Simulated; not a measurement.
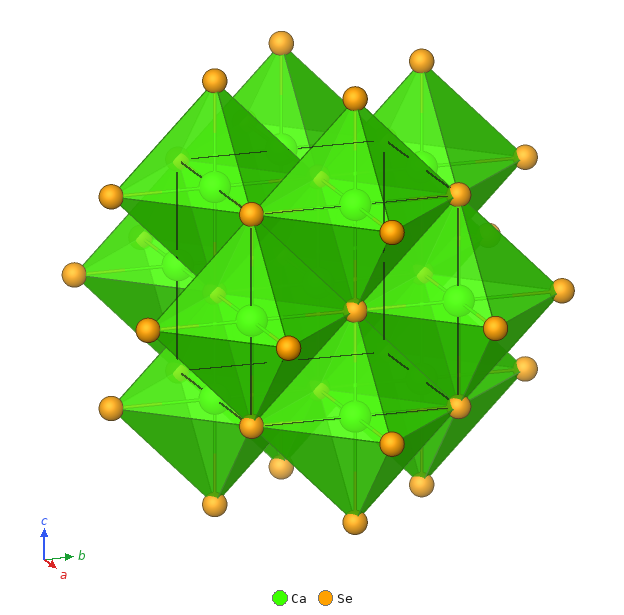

Polyhedral drawing of the structure, looking slightly off an axis. The parallelepiped is the conventional unit cell. Some atoms of the next cells are drawn as well.

CaSe, rock salt (NaCl type), space group Fm-3m (No. 225), a = 5.957 Å, b = 5.957 Å, c = 5.957 Å, α = 90.00°, β = 90.00°, γ = 90.00°. The initial geometry was a structure based on an entry of the Crystallography Open Database. Earlier steps of the study, as a rule a relaxation of our own, may have changed the cell and positions, so they can lie some per cent off the listed ones. It was run through an electronic-structure code as a DFT input.

This one geometry was computed with an electronic-structure code (DFT, plane waves, PAW) at three levels of theory: LDA, r2SCAN and PBE.

Question: Which level gives the highest pressure at this volume, and what does that say about its equilibrium volume?

Answer: Highest: PBE (0.0 GPa), which points to the largest equilibrium volume. Lowest, with the smallest volume: LDA (-4.1 GPa). Levels within 0.5 GPa of each other can't be told apart.

Question: How does the band gap change with the level of theory?

Answer: LDA: a gap of 1.93 eV, indirect; PBE: a gap of 2.08 eV, indirect; r2SCAN: a gap of 2.54 eV, indirect.

Question: Collect the results in a table.

Answer:
| level | cutoff (eV) | k-mesh of the run's cell | gap (eV) | pressure (GPa) |
| --- | --- | --- | --- | --- |
| LDA | 420 | 8×8×8 | 1.93 | -4.1 |
| r2SCAN | 500 | 8×8×8 | 2.54 | -0.6 |
| PBE | 420 | 8×8×8 | 2.08 | 0.0 |

Gaps are taken on the k-mesh, the band path or extra points of each run.

Wall times with 2 atoms in the input: PBE single point, 32 s; LDA single point, 33 s; r2SCAN single point, 40 s. They ran on one thread of Intel Xeon at 2.5 GHz (Skylake/Cascade Lake). Launch command: `dft run input.yaml --threads 1 --pin off --max-ram 2560MiB --backend cpu --events-out ev --progress --plain --runs-dir out`. The times give a sense of scale, and aren't a controlled comparison. The hosts were shared, and the program was a development build.
